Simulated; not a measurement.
# Mo/AlN/Mo: conductance against the thickness of the layer

Aim: the conductance of Mo/AlN/Mo junctions as the barrier thickens. Both electrodes are Mo bcc(001); the barrier is AlN zinc blende(001) (N and N faces). In the first transport cell, after relaxation, the nearest pair of electrode and barrier is Mo–N at 2.11 Å, at a slant, at the lower face and Mo–N at 2.16 Å, at a slant, at the upper one. All share a net of side 3.15 Å, which strains the lower electrode by +0.0 % and the barrier by +1.2 %, against typed lattice constants near PBE's. The first steps treat the bulk electrodes alone.

Calculated with an electronic-structure code; PBE DFT, plane waves, PAW files, in the first sound run; inputs show where later runs differ.

## (1) The structure

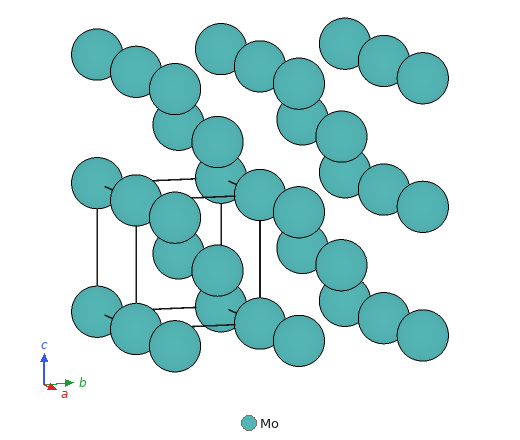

The starting structure, seen slightly off an axis (molybdenum teal). 2×2×2 cells are drawn. Some periodic images of atoms are drawn too.

## (2) The strained electrode

The electrode is held to the junction's net and relaxed along the normal; its spacing is used for the ideal lead layers.

Contents of input.yaml:

```yaml
crystal:
  lattice:
    - [3.15, 0.0, 0.0]
    - [0.0, 3.15, 0.0]
    - [0.0, 0.0, 3.15]
  atoms:
    - { symbol: Mo, position: [0.0, 0.0, 0.0] }
    - { symbol: Mo, position: [0.5, 0.5, 0.5] }
kpoints:
  mp_grid: { grid: [10, 10, 10] }
scf:
  occupations: { method: fermi_dirac, width: 0.1 }
  max_iter: 150
hamiltonian:
  xc: pbe
relax:
  f_tol: 0.01
  max_steps: 40
  cell: { fix: [a, b, angles] }
```

On the command line:

```sh
> dft run input.yaml --threads 4 --pin off --max-ram 12288MiB --backend cpu --events-out ev --progress --plain --runs-dir out
```

Numbers of over 12 decimals in the logs are rounded to 6 here.

The program printed:

```text
Warning: crystal.symmetry: narrowed to the stabiliser of the fixed cell quantities (relax.cell.fix) — unitary ops 96 → 32. The narrowing is safe, since a smaller group never makes results wrong: the run goes on under it, on as many k-points as the starting group would need, or more. Excluded: 64 operations that would move a fixed cell quantity at a test strain (relax.cell.fix fixes a, b, alpha, beta, gamma). The cell can leave their symmetry as it relaxes.
Engine: dft, aarch64-unknown-linux-gnu
Pseudopotentials: kind: paw
Pseudopotential: Mo, paw, valence charge 14, recommended cutoff 420 eV (normal), Mo.paw
Functional definition: PBE
  parameter kappa = 0.804
  parameter beta = 0.066725
  exchange = pbe_x(kappa = kappa, mu = beta*pi^2/3)
  correlation = pbe_c(beta = beta)
Crystal: 2 atoms, lattice volume = 31.256 Å³
Basis set: ecut = 420 eV, 619 PW (Γ), exchange–correlation on 48×48×48 points (8 copies of the dense FFT grid, shifted against one another)
Bands: 18, of which v1, the nominal top of the filled ones, is band 14 counted from 1 (13 counted from 0)
Symmetry: 32 space group operations
k-points: 126 of 1000
Non-local potential: Mo, projectors of the file, l = 0: 3, l = 1: 2, l = 2: 2, l = 3: 1
PAW form: soft (Blöchl's): semilocal exchange-correlation on the pseudo side does not see the compensation charge
PAW one-centre angular grid: Mo, 590 points (default); XC on 64 Gauss nodes
Initial density: superposition of atomic densities (neutral atoms: chi_scale 0, normalization atom), corrected by the library's trained network
Initial wavefunctions: pseudopotential atomic-orbital guess
Functional: x = pbe(κ = 0.804, μ = 0.219515), c = pbe(β = 0.066725)
SCF iter   1: F=—  HF=-9912.065036 eV  |F-HF|=—  |Δ(HF+E_count)|=         —  Δρ=2.60e-3  dr2=9.10e-4  ethr=1.77e-3  ⟨swp⟩=5.2  Hψ=10044  notcnv=0
preconditioner: auto → none  [metal: Δε(μ)=0.076 eV  Ē_g=4.627 eV  σ=0.100 eV  W_gap=0.19  n_scr=6 (ndim 8)  ℏωp=23.0 eV  f_vac=0.000  D(μ)=1.24/eV (n_scr^D=6)  sad-step TF]
SCF iter   2: F=—  HF=-9912.065050 eV  |F-HF|=—  |Δ(HF+E_count)|=   1.47e-5  Δρ=1.57e-3  dr2=3.43e-4  ethr=3.25e-6  ⟨swp⟩=2.1  Hψ=4261  notcnv=0
SCF iter   3: F=—  HF=-9912.065083 eV  |F-HF|=—  |Δ(HF+E_count)|=   3.23e-5  Δρ=3.74e-4  dr2=3.27e-5  ethr=1.22e-6  ⟨swp⟩=1.6  Hψ=3013  notcnv=0
SCF iter   4: F=—  HF=-9912.065074 eV  |F-HF|=—  |Δ(HF+E_count)|=   8.88e-6  Δρ=1.47e-4  dr2=2.47e-6  ethr=1.17e-7  ⟨swp⟩=2.7  Hψ=3966  notcnv=0
SCF iter   5: F=—  HF=-9912.065075 eV  |F-HF|=—  |Δ(HF+E_count)|=   8.94e-7  Δρ=4.45e-5  dr2=3.93e-7  ethr=8.82e-9  ⟨swp⟩=2.0  Hψ=4055  notcnv=0
SCF iter   6: F=-9912.065075 eV  HF=-9912.065075 eV  |F-HF|=3.38e-8  |Δ(HF+E_count)|=   1.54e-7  Δρ=1.50e-5  dr2=3.93e-8  ethr=3.57e-10  ⟨swp⟩=4.0  Hψ=7840  notcnv=0
SCF 1 converged in 6 iterations: F = -9912.065075 eV  dr2 = 3.93e-8
  greatest PAW one-centre occupation: 0.998 electrons in one spin orbital (limit 2), on the Mo atom at site 1 (counted from 0), in its partial waves of l = 0
relax step   1: F+E_penalty+E_count = -9912.06507451 eV  Δ(F+E_penalty+E_count) = +0.000e0 eV  max|allowed force component| = 2.416e-30 eV/Å  Δτ_max = 0.0000 Å  P = +2.545 GPa  Ω = 31.256 Å³  fix = [a, b, alpha, beta, gamma]  reactions: a +2.545, b +2.545 GPa  (6 SCF iters, dr2 threshold 1.00e-7 eV, accepted)
Crystal: 2 atoms, lattice volume = 31.818 Å³
Initial density: handed on by an earlier stage of this run
Initial wavefunctions: those handed on with the density
iter 1 solved again at ethr=1.55e-6 eV; its pass at ethr=3.10e-3 eV (dr2=4.35e-4 eV) is discarded
SCF iter   1: F=—  HF=-9912.059291 eV  |F-HF|=—  |Δ(HF+E_count)|=         —  Δρ=2.13e-3  dr2=4.44e-4  ethr=1.55e-6  ⟨swp⟩=2.0  Hψ=14483  notcnv=0
preconditioner: auto → none  [metal: Δε(μ)=0.005 eV  Ē_g=4.528 eV  σ=0.100 eV  W_gap=0.01  n_scr=6 (ndim 8)  ℏωp=22.8 eV  f_vac=0.000  D(μ)=1.26/eV (n_scr^D=6)]
SCF iter   2: F=—  HF=-9912.059379 eV  |F-HF|=—  |Δ(HF+E_count)|=   8.71e-5  Δρ=1.07e-3  dr2=1.10e-4  ethr=1.55e-6  ⟨swp⟩=1.0  Hψ=2268  notcnv=0
SCF iter   3: F=—  HF=-9912.059417 eV  |F-HF|=—  |Δ(HF+E_count)|=   3.86e-5  Δρ=4.87e-5  dr2=5.77e-7  ethr=3.93e-7  ⟨swp⟩=1.0  Hψ=2268  notcnv=0
iter 4 did not close the SCF: its close was put off for the readings that it lacked (scf_convergence_deferred on its scf_iter line)
SCF iter   4: F=-9912.059417 eV  HF=-9912.059417 eV  |F-HF|=4.46e-9  |Δ(HF+E_count)|=   8.47e-8  Δρ=1.44e-5  dr2=1.52e-8  ethr=2.06e-9  ⟨swp⟩=2.0  Hψ=3971  notcnv=0
iter 5 did not close the SCF: its close was put off for the readings that it lacked (scf_convergence_deferred on its scf_iter line)
SCF iter   5: F=-9912.059417 eV  HF=-9912.059417 eV  |F-HF|=1.76e-10  |Δ(HF+E_count)|=   5.36e-9  Δρ=2.20e-6  dr2=4.53e-10  ethr=5.43e-11  ⟨swp⟩=2.3  Hψ=3084  notcnv=0
SCF iter   6: F=-9912.059417 eV  HF=-9912.059417 eV  |F-HF|=9.09e-12  |Δ(HF+E_count)|=  2.42e-10  Δρ=2.66e-7  dr2=8.60e-12  ethr=1.62e-12  ⟨swp⟩=1.0  Hψ=7048  notcnv=0
SCF 2 converged in 6 iterations: F = -9912.059417 eV  dr2 = 8.60e-12
relax step   2: F+E_penalty+E_count = -9912.05941710 eV  Δ(F+E_penalty+E_count) = +5.657e-3 eV  max|allowed force component| = 1.331e-30 eV/Å  Δτ_max = 0.0000 Å  P = -2.024 GPa  Ω = 31.818 Å³  energy of the carried Pulay correction = -1.674e-4 eV  fix = [a, b, alpha, beta, gamma]  (6 SCF iters, dr2 threshold 2.00e-7 eV, rejected (line search))
Crystal: 2 atoms, lattice volume = 31.433 Å³
iter 1 solved again at ethr=7.77e-7 eV; its pass at ethr=3.10e-3 eV (dr2=2.18e-4 eV) is discarded
SCF iter   1: F=—  HF=-9912.066307 eV  |F-HF|=—  |Δ(HF+E_count)|=         —  Δρ=1.46e-3  dr2=2.03e-4  ethr=7.77e-7  ⟨swp⟩=2.4  Hψ=14351  notcnv=0
preconditioner: auto → none  [metal: Δε(μ)=0.026 eV  Ē_g=4.595 eV  σ=0.100 eV  W_gap=0.06  n_scr=6 (ndim 8)  ℏωp=22.9 eV  f_vac=0.000  D(μ)=1.25/eV (n_scr^D=6)]
SCF iter   2: F=—  HF=-9912.066347 eV  |F-HF|=—  |Δ(HF+E_count)|=   3.99e-5  Δρ=7.28e-4  dr2=5.03e-5  ethr=7.24e-7  ⟨swp⟩=1.0  Hψ=2268  notcnv=0
SCF iter   3: F=—  HF=-9912.066368 eV  |F-HF|=—  |Δ(HF+E_count)|=   2.08e-5  Δρ=3.21e-5  dr2=2.43e-7  ethr=1.80e-7  ⟨swp⟩=1.0  Hψ=2268  notcnv=0
SCF iter   4: F=—  HF=-9912.066367 eV  |F-HF|=—  |Δ(HF+E_count)|=   1.37e-7  Δρ=1.05e-5  dr2=7.66e-9  ethr=8.67e-10  ⟨swp⟩=2.0  Hψ=3969  notcnv=0
SCF iter   5: F=—  HF=-9912.066367 eV  |F-HF|=—  |Δ(HF+E_count)|=   2.67e-9  Δρ=1.24e-6  dr2=1.80e-10  ethr=2.73e-11  ⟨swp⟩=2.4  Hψ=3598  notcnv=0
SCF iter   6: F=-9912.066367 eV  HF=-9912.066367 eV  |F-HF|=1.82e-12  |Δ(HF+E_count)|=  5.28e-11  Δρ=1.87e-7  dr2=4.10e-12  ethr=1.00e-12  ⟨swp⟩=5.0  Hψ=9748  notcnv=0
SCF 3 converged in 6 iterations: F = -9912.066367 eV  dr2 = 4.10e-12
relax step   3: F+E_penalty+E_count = -9912.06636741 eV  Δ(F+E_penalty+E_count) = -1.293e-3 eV  max|allowed force component| = 7.691e-30 eV/Å  Δτ_max = 0.0000 Å  P = +1.049 GPa  Ω = 31.433 Å³  energy of the carried Pulay correction = -5.318e-5 eV  fix = [a, b, alpha, beta, gamma]  reactions: a +1.623, b +1.623 GPa  (6 SCF iters, accepted)
[...]
relax step   4: F+E_penalty+E_count = -9912.06637161 eV  Δ(F+E_penalty+E_count) = -4.197e-6 eV  max|allowed force component| = 6.508e-30 eV/Å  Δτ_max = 0.0000 Å  P = +1.105 GPa  Ω = 31.427 Å³  energy of the carried Pulay correction = -5.116e-5 eV  fix = [a, b, alpha, beta, gamma]  reactions: a +1.658, b +1.658 GPa  (6 SCF iters, dr2 threshold 2.55e-8 eV, accepted)
Initial wavefunctions: pseudopotential atomic-orbital guess (no wavefunctions were taken with the density)
iter 1 solved again at ethr=4.34e-8 eV; its pass at ethr=3.10e-3 eV (dr2=1.22e-5 eV) is discarded
SCF iter   1: F=—  HF=-9912.066420 eV  |F-HF|=—  |Δ(HF+E_count)|=         —  Δρ=1.68e-5  dr2=1.27e-8  ethr=4.34e-8  ⟨swp⟩=3.0  Hψ=16381  notcnv=0
SCF iter   2: F=—  HF=-9912.066425 eV  |F-HF|=—  |Δ(HF+E_count)|=   5.40e-6  Δρ=7.68e-6  dr2=2.29e-9  ethr=4.54e-11  ⟨swp⟩=2.1  Hψ=3990  notcnv=0
SCF iter   3: F=—  HF=-9912.066425 eV  |F-HF|=—  |Δ(HF+E_count)|=   2.17e-9  Δρ=1.09e-6  dr2=8.98e-11  ethr=8.17e-12  ⟨swp⟩=2.6  Hψ=3793  notcnv=0
iter 4 did not close the SCF: its close was put off for the readings that it lacked (scf_convergence_deferred on its scf_iter line)
SCF iter   4: F=-9912.066425 eV  HF=-9912.066425 eV  |F-HF|=3.64e-12  |Δ(HF+E_count)|=  5.64e-11  Δρ=2.16e-7  dr2=2.86e-12  ethr=1.00e-12  ⟨swp⟩=2.0  Hψ=3989  notcnv=0
iter 5 did not close the SCF: its close was put off for the readings that it lacked (scf_convergence_deferred on its scf_iter line)
SCF iter   5: F=-9912.066425 eV  HF=-9912.066425 eV  |F-HF|=1.82e-12  |Δ(HF+E_count)|=  1.82e-12  Δρ=3.11e-8  dr2=9.55e-14  ethr=1.00e-12  ⟨swp⟩=1.0  Hψ=2268  notcnv=0
iter 6 did not close the SCF: its close was put off for the readings that it lacked (scf_convergence_deferred on its scf_iter line)
SCF iter   6: F=-9912.066425 eV  HF=-9912.066425 eV  |F-HF|=0.00e0  |Δ(HF+E_count)|=  5.46e-12  Δρ=2.75e-9  dr2=7.50e-16  ethr=1.00e-12  ⟨swp⟩=1.0  Hψ=2268  notcnv=0
iter 7 did not close the SCF: its close was put off for the readings that it lacked (scf_convergence_deferred on its scf_iter line)
SCF iter   7: F=-9912.066425 eV  HF=-9912.066425 eV  |F-HF|=3.64e-12  |Δ(HF+E_count)|=  3.64e-12  Δρ=5.29e-10  dr2=3.22e-17  ethr=1.00e-12  ⟨swp⟩=1.0  Hψ=2268  notcnv=0
SCF iter   8: F=-9912.066425 eV  HF=-9912.066425 eV  |F-HF|=1.82e-12  |Δ(HF+E_count)|=    0.00e0  Δρ=1.54e-10  dr2=2.40e-18  ethr=1.00e-12  ⟨swp⟩=1.0  Hψ=5040  notcnv=0
SCF 5 converged in 8 iterations: F = -9912.066425 eV  dr2 = 2.40e-18
relax step   5: F+E_penalty+E_count = -9912.06642542 eV  Δ(F+E_penalty+E_count) = -5.381e-5 eV  max|allowed force component| = 2.071e-30 eV/Å  Δτ_max = 0.0000 Å  P = +1.104 GPa  Ω = 31.427 Å³  fix = [a, b, alpha, beta, gamma]  reactions: a +1.657, b +1.657 GPa  stress off target by 2.79e-3 GPa on what of the cell is left free  SCF on the basis re-selected at this cell (its energy is not comparable with the rows above)  (8 SCF iters)
basis re-selected at this cell: Δ(F+E_penalty+E_count) = -5.381e-5 eV, ΔP = -0.001 GPa vs the last step (what re-selecting the basis moved, of the pressure what is left beyond the Pulay correction that the steps carried, after the strain that the cell walked since its last selection, with what the two solves' SCF thresholds leave and, on support functions, any second-order correction that the steps lacked; it is no m [...]
SCF converged after 8 iterations
Free energy (F): -9912.066425 eV
Harris-Foulkes:  -9912.066425 eV  (|F-HF|=1.82e-12)
Internal energy: -9912.024885 eV  (E = F + TS)
E sigma→0 (E₀):  -9912.045655 eV
Entropy (-TS):   -0.041541 eV (-20.770 meV/atom)
Fermi energy:    21.009118 eV
--- Per-component energies (eV) ---
  E_band       = -112.959528
  E_kinetic    = 881.733763
  E_local      = -1575.422800  (includes V_loc(G=0)·N_el)
  E_nonlocal   = 285.225483
  E_hartree    = 520.736811
  E_xc         = -367.123459
  E_vxc        = -458.216004  (∫ρ·V_xc dr)
  E_paw        = -6402.421859  (= ΣΔE_a)
  E_vpaw       = -287.753675  (= ΣTr[D̂ρ^β])
  E_aug_tail   = 0.000083  (compensation charges beyond the density's cutoff)
  E_ewald      = -3254.752907
  E_smearing   = -0.041541  (= −TS)
  E_closure    = 0.000000  (closes the sum)
  Σ components = -9912.066425   (vs F -9912.066425, Δ=0.00e0)
--- Forces (eV/Å), atoms counted from 1 ---
  atom   1  Mo     0.00000000    -0.00000000     0.00000000
  atom   2  Mo     0.00000000    -0.00000000     0.00000000
  max |Σ_I F_I| component: 4.00e-29 eV/Å
--- Stress (GPa, compression-positive) ---
        1.656934      -0.000000       0.000000
       -0.000000       1.656934      -0.000000
        0.000000      -0.000000      -0.002792
  P = ⅓ Tr σ = 1.1037 GPa (11.037 kbar)
--- Band table (eV; the first three rows and the last of 126) ---
  k-point 0: bands = [... 10 lower, 15.5922, 19.6078, 19.6078, 19.6697, 22.5917, 22.6714, 24.9173, 24.9364]
  k-point 1: bands = [... 10 lower, 15.7657, 19.5979, 19.5979, 19.7655, 22.3027, 22.7679, 24.3479, 24.3479]
  k-point 2: bands = [... 10 lower, 16.2718, 19.5989, 19.5989, 20.0495, 21.5366, 23.0369, 23.1951, 23.1951]
  k-point 125: bands = [... 10 lower, 18.3803, 18.3803, 18.3803, 18.3803, 23.3840, 23.3840, 23.4277, 23.4277]
--- Relaxed structure (4 steps of the walk, 3 accepted, 1 SCFs on fresh bases) ---
  F+E_penalty+E_count = -9912.06642542 eV   max|allowed force component| = 2.071e-30 eV/Å   (the final SCF, on the basis selected at the relaxed cell)
  cell:  # Å, volume = 31.4267 Å³
    - [3.15, 0, 0.0]
    - [0, 3.15, 0.0]
    - [0.0, 0.0, 3.167215]
  atoms:
    - { symbol: Mo, position: [0.0, 0.0, 0.0] }
    - { symbol: Mo, position: [0.5, 0.5, 0.500000] }
```

Wall time 5.6 s (4 threads of Arm Neoverse V1, shared host); peak memory 0.37 GiB; 19 s of CPU time.

The steps of the relaxation:

```tsv
step	energy less that of the first step (eV)	largest force component (eV/Å)	pressure (GPa)	volume (Å³)
1	0.0000	0.0000	2.54	31.26
2	0.0057	0.0000	-2.02	31.82
3	-0.0013	0.0000	1.05	31.43
4	-0.0013	0.0000	1.10	31.43
5*	-0.0014	0.0000	1.10	31.43
```

Relaxation steps marked * repeat the geometry before them on a plane-wave basis chosen anew for their cell, so energy and pressure can jump there. Relaxation step 2 was tried and not accepted.

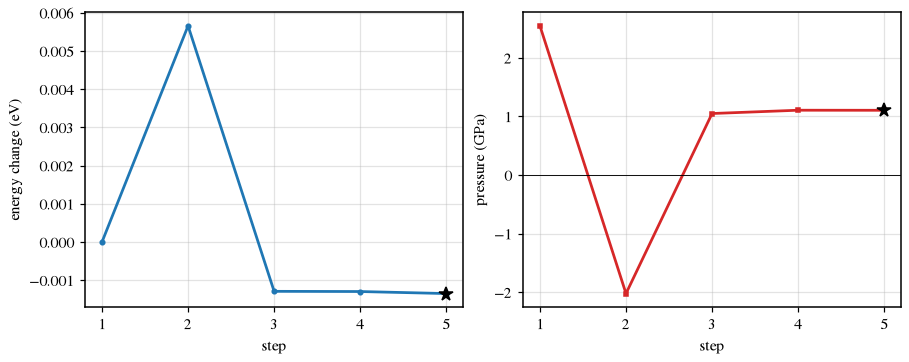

Energy and pressure along the relaxation. Stars mark steps on a basis chosen anew.

```tsv
cell as run	before	after	change
a (Å)	3.150	3.150	+0.0 %
b (Å)	3.150	3.150	+0.0 %
c (Å)	3.150	3.167	+0.5 %
volume (Å³/atom)	15.63	15.71	+0.5 %
```

Final coordinates:

```
Mo
1.0
     3.15000    0.00000    0.00000
     0.00000    3.15000    0.00000
     0.00000    0.00000    3.16721
Mo
2
Direct
  0.00000 0.00000 0.00000
  0.50000 0.50000 0.50000
```

This step gave:

```
free energy  : -9912.0664 eV
Fermi energy : 21.01 eV
pressure     : 1.104 GPa
```

The cell grew by 0.5 % in volume.

(Continued in part 2 of 7.)

[Logs are printed without paths, hosts, clocks, repeated set-up lines and the standing remarks that a program may print on its own settings, such as how far it seeks lower states.]

[Hosts, paths, dates, database ids (printed as entryN), source tags and the programs' standing remarks are cut or masked in the printed files.]
